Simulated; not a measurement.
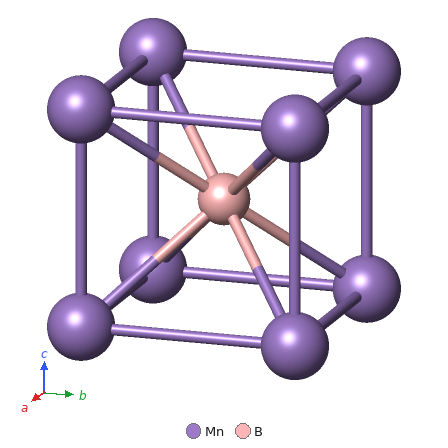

System: MnB, space group Pm-3m (No. 221) (cell built by us, not taken from a database). The picture shows the cell.

Structure:
```xyz
2
Lattice="2.5282 0.0000 0.0000 0.0000 2.5282 0.0000 0.0000 0.0000 2.5282" Properties=species:S:1:pos:R:3 pbc="T T T"
Mn    0.0000    0.0000    0.0000
B     1.2641    1.2641    1.2641
```

Method: Heisenberg couplings about the collinear state by the magnetic force theorem, E = - sum over ordered pairs of J e_i.e_j with unit vectors, positive J parallel, temperatures for classical moments in the order of the favoured wave vector, atoms from 1; plane waves, PAW. Level: PBE, collinear spin. The state reached is ferromagnetic.

cell charge 0 e; exact exchange fraction 0; potentials PAW default; wave cutoff 420 eV; k mesh 16x16x16; occupation rule Fermi–Dirac; occupation width 0.05 eV; coupling k mesh 18x18x18.

Describe the result: the exchange couplings J of atom 1 (Mn) to its nearest 10 shells of magnetic neighbours. The cases: 2.53 Å; 3.58 Å; 4.38 Å; 5.06 Å; 5.65 Å; 6.19 Å; 7.15 Å; 7.58 Å 1; 7.58 Å 2; 8.00 Å.

The nearest shell has J = 5.97 meV, which favours parallel moments; the mean-field ordering temperature is about 300 K. The least value, −0.716 meV, is that of 3.58 Å, and the largest, 5.970 meV, that of 2.53 Å. In rising order: 3.58 Å (−0.716), 5.65 Å (−0.446), 5.06 Å (−0.321), 7.58 Å 2 (−0.235), 8.00 Å (−0.182), 7.15 Å (−0.110), 6.19 Å (0.387), 7.58 Å 1 (0.879), 4.38 Å (2.396), 2.53 Å (5.970), in meV. The number of such neighbours is 6 for 2.53 Å, 12 for 3.58 Å, 8 for 4.38 Å, 6 for 5.06 Å, 24 for 5.65 Å, 24 for 6.19 Å, 12 for 7.15 Å, 6 for 7.58 Å 1, 24 for 7.58 Å 2 and 24 for 8.00 Å. The partner atom is 1 in every case.

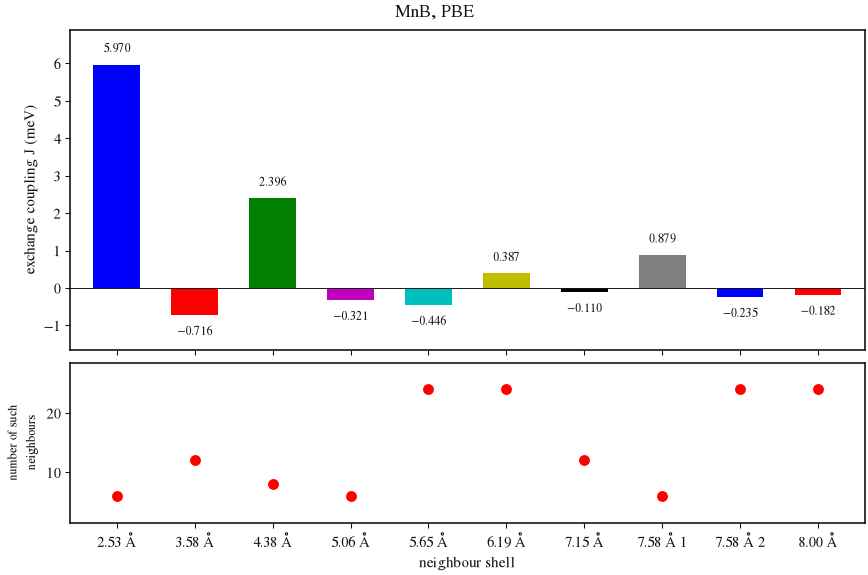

Limits of the calculation: couplings are rough on this mesh; the couplings favour another order.

The run behind this (2 atoms in its input) took 13 min of wall time on one thread of Intel Xeon at 2.5 GHz (Skylake/Cascade Lake), with a peak memory of 0.94 GiB. The command was `dft run input.yaml --threads 1 --pin off --max-ram 2560MiB --backend cpu --events-out ev --progress --plain --runs-dir out`. The host was shared with other jobs. The program was a development build.
